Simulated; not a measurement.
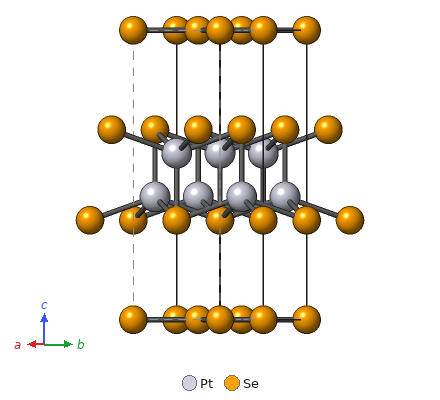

The structure, seen along [210]; the drawing may span several cells.

Structure (in its standard cell), the end point of a relaxation with DFT PBE, scalar-relativistic, plane waves, PAW; the starting structure was generated, so it need not be a known form of this composition:

```
CELL_PARAMETERS angstrom
3.60513 0.00000 0.00000
0.00000 3.60513 0.00000
0.00000 0.00000 10.76874
ATOMIC_POSITIONS crystal
Pt 0.50000 0.00000 0.42457
Pt 0.00000 0.50000 0.57543
Se 0.00000 0.00000 0.00000
Se 0.50000 0.50000 0.00000
Se 0.50000 0.00000 0.65633
Se 0.00000 0.50000 0.34367
```

Q: What does the kinematic electron diffraction pattern along [210] look like at 200 kV (B = 0.5 Å²)?

A: The spots form a rectangular net whose two shortest vectors correspond to d = 10.77 Å and 1.61 Å, 90.0° apart. They are 0 0 1 and 1 -2 0 (itself extinct). The pattern has symmetry 2mm. A glide plane extinguishes reflections such as 1 -2 0; reflections such as 1 -2 -1, 1 -2 1, 0 0 10 are allowed by the space group alone, but for these atoms absent or too weak to see.

Strongest reflections with d > 0.80 Å, one of each family (|F|² from tabulated Gaussian fits of the electron scattering factors, times a small damping for the curvature of the Ewald sphere):

```
   hkl   d (Å)  I (strongest = 100)
 0 0 2   5.384                  100
 0 0 3   3.590                   97
 0 0 5   2.154                   61
 0 0 1  10.769                   44
1 -2 4   1.383                   33
 0 0 7   1.538                   27
```

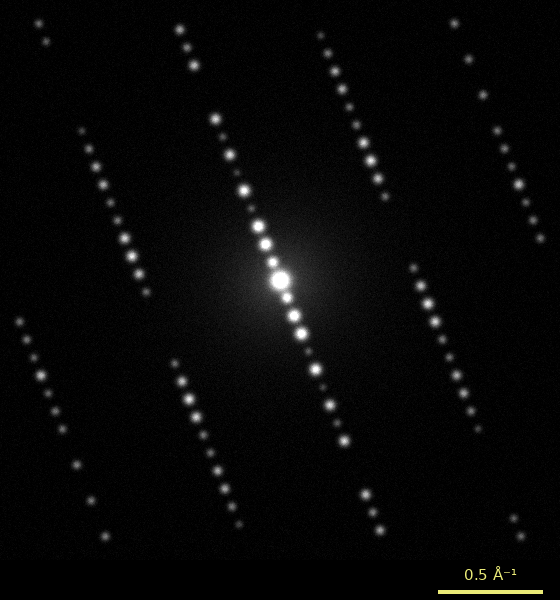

Calculated pattern, seen from the source side with [210] pointing towards the source.

Timing: the PBE cell relaxation behind this (6 atoms in its input) took 31 s of wall time on one thread (processor not recorded). Launch command: `dft run input.yaml --threads 1 --pin off --max-ram 2560MiB --backend cpu --events-out ev --progress --plain --runs-dir out`. The program was a development build.
